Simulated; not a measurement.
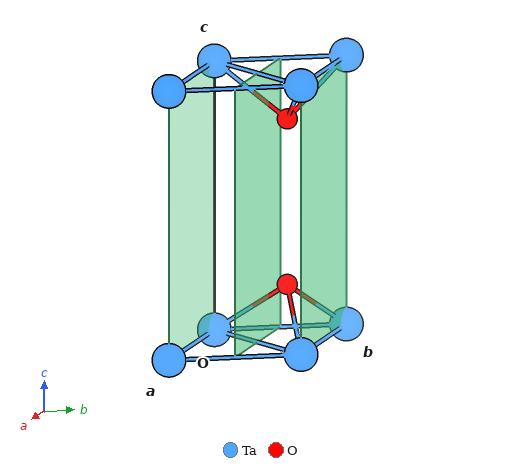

Every member of one family of equally spaced planes, hx + ky + lz = a whole number, that cuts the unit cell is shaded (one member passes through the origin O). Crystal: TaO2, coordinates from a relaxation with DFT, PBE, PAW with the program's default frozen-core files, scalar-relativistic; the starting structure was generated, so it need not be a known form of this composition. All values are computed from the atomic coordinates in the standard setting (tolerance 0.002 Å).

a = 2.977 Å, b = 2.977 Å, c = 6.142 Å, α = 90.00°, β = 90.00°, γ = 120.00°.

Q: Which (hkl) family is drawn?

A: (0 2 0), in four indices (0 2 −2 0); the opposite sign names the same planes. The member next to the origin meets the axes a never, b at 1/2, c never.

Q: What is the spacing?

A: d = 1.289 Å.

Q: Which atoms of the cell lie in these planes (within 0.03 Å)?

A: The Ta atom.

Time and hardware: the run behind this (3 atoms in its input) took 3.3 min on one thread of AMD EPYC 7R43 (Zen 3), with a peak memory of 0.46 GiB. The host was shared with other jobs. The program was a development build.
